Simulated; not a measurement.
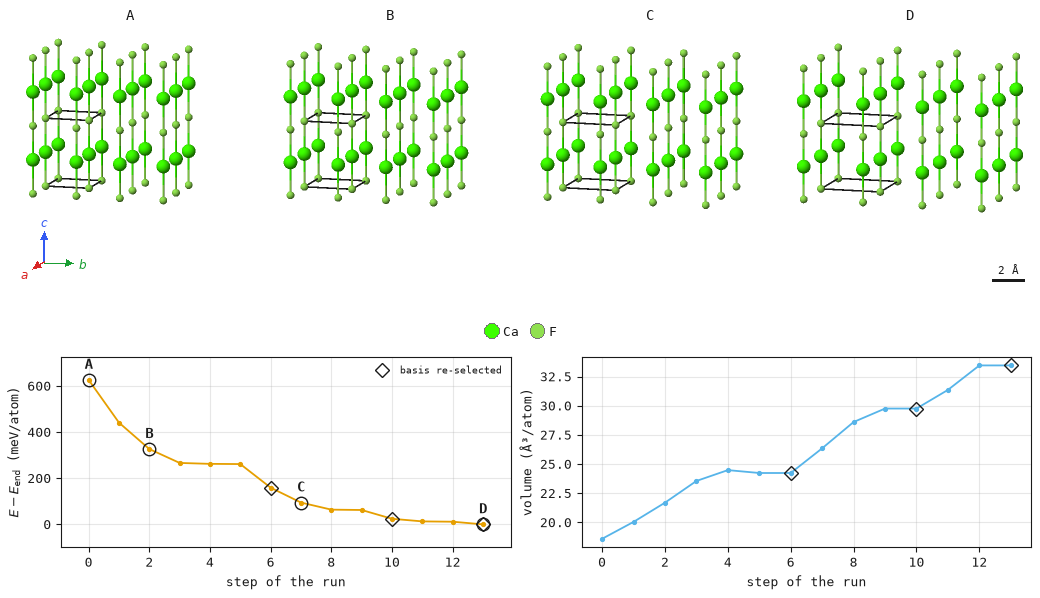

Frames of a relaxation of a crystal of CaF (a generated structure, set up in P4/mmm) (coarse preliminary run), marked on the history of the run. The picture is a ball-and-stick view of the cell of the calculation, repeated 2 × 3 × 2 with one cell outlined, seen slightly off an axis.

Level of theory: DFT PBE, scalar-relativistic, plane waves, PAW.

The input:
```yaml
crystal:
  lattice:
    - [2.9009947, 0.0, 0.0]
    - [0.0, 2.9009947, 0.0]
    - [0.0, 0.0, 4.41921527]
  atoms:
    - { symbol: Ca, position: [0.0, 0.0, 0.5] }
    - { symbol: F, position: [0.0, 0.0, 0.0] }
basis:
  ecutwfc: 420
kpoints:
  mp_grid: { grid: [6, 6, 4] }
hamiltonian:
  xc: pbe
scf:
  occupations: { method: gaussian, width: 0.1 }
  lower_state_search: "off"
output:
  forces: true
  stress: true
  eigenvalues: true
relax:
  adjacent_minimum: "off"
  f_tol: 0.04
  max_steps: 70
  cell: { stress_tol: 0.4 }
```

Command:
```bash
dft run input.yaml --threads 1 --pin off --max-ram 2560MiB --backend cpu --events-out ev --progress --plain --runs-dir out
```

Question: Describe the path.

Answer: No atom moves by more than 0.005 Å relative to the cell. Cell: a = b 2.901 → 3.961 Å (+36.5 %), c 4.419 → 4.264 Å (−3.5 %). Volume +79.9 %. Near-neighbour distances that change, for instance: Ca1–Ca1 2.901 → 3.961 Å, Ca1–F2 2.210 → 2.132 Å. The space group stays P4/mmm (No. 123). After 10 accepted moves (13 points after the start) the energy has fallen by 626 meV per atom. All forces vanish by symmetry, so only the cell relaxes. The pressure goes from 6.75 to 0.25 GPa. The SCF was repeated 3 times at an unchanged geometry on a basis and grid sized afresh for the cell, which shifted the energy by 102 meV per atom at most. The run took 9.3 s on 1 thread of AMD EPYC 9R14 (Zen 4), with other jobs on the host, peak memory 0.38 GiB. Energy changes below include the shifts from bases selected anew. From step 0 to 2: volume +16.6 %, energy −300 meV per atom. From step 2 to 7: volume +21.5 %, energy −232 meV per atom. From step 7 to 13: volume +27.0 %, energy −94.4 meV per atom.
